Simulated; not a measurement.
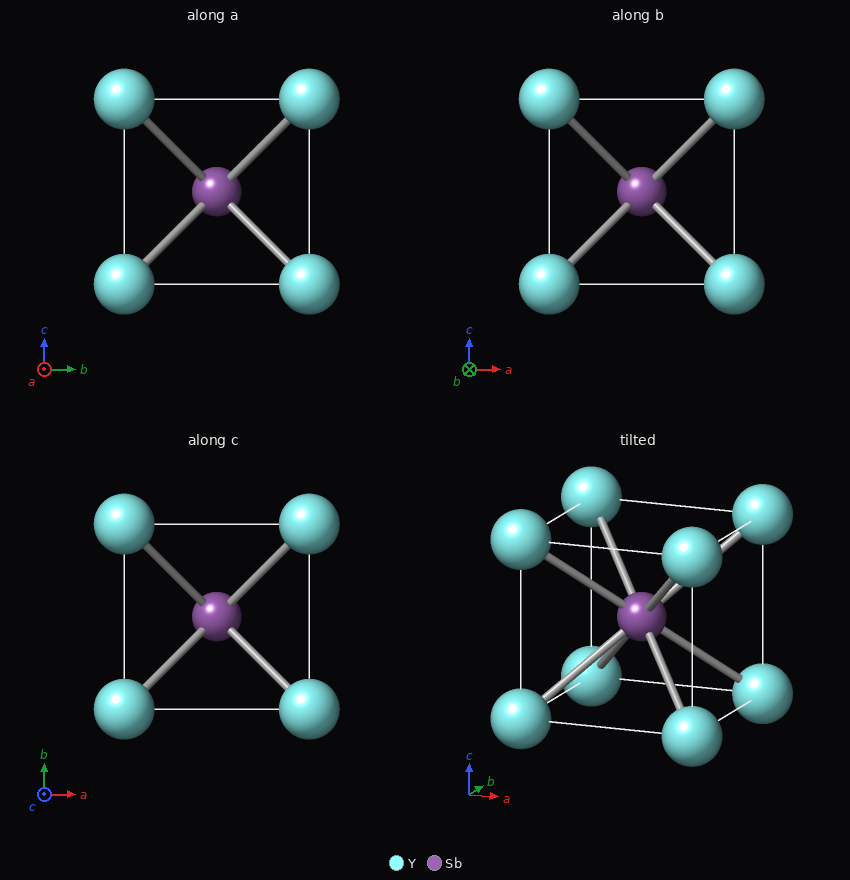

The image is a ball-and-stick drawing of a crystal, viewed along the a axis, along the b axis, along the c axis and slightly off an axis. Atoms at the boundary of the conventional unit cell (the box) are drawn once for each face, edge or corner they touch.

Lattice parameters: a = 3.688 Å, b = 3.688 Å, c = 3.688 Å, α = 90.00°, β = 90.00°, γ = 90.00°. Put a along x and b in the xy plane.

Q: Reconstruct the structure as a POSCAR file.

A:
```
Y Sb
1.0
     3.688    0.000    0.000
     0.000    3.688    0.000
     0.000    0.000    3.688
Y Sb
1 1
Direct
  0.0000 0.0000 0.0000
  0.5000 0.5000 0.5000
```

Starting structure: a structure type filled with these elements by a generator (whether the compound takes this form wasn't checked). Earlier steps of the study may have refined or changed the cell and positions. It went into a calculation with the program.

Cost: the PBE+D3(BJ) elastic-constant run behind this (2 atoms in its input) took 89 s on one thread of Arm Neoverse V2, with a peak memory of 0.52 GiB. The host was shared with other jobs. The program was a development build.
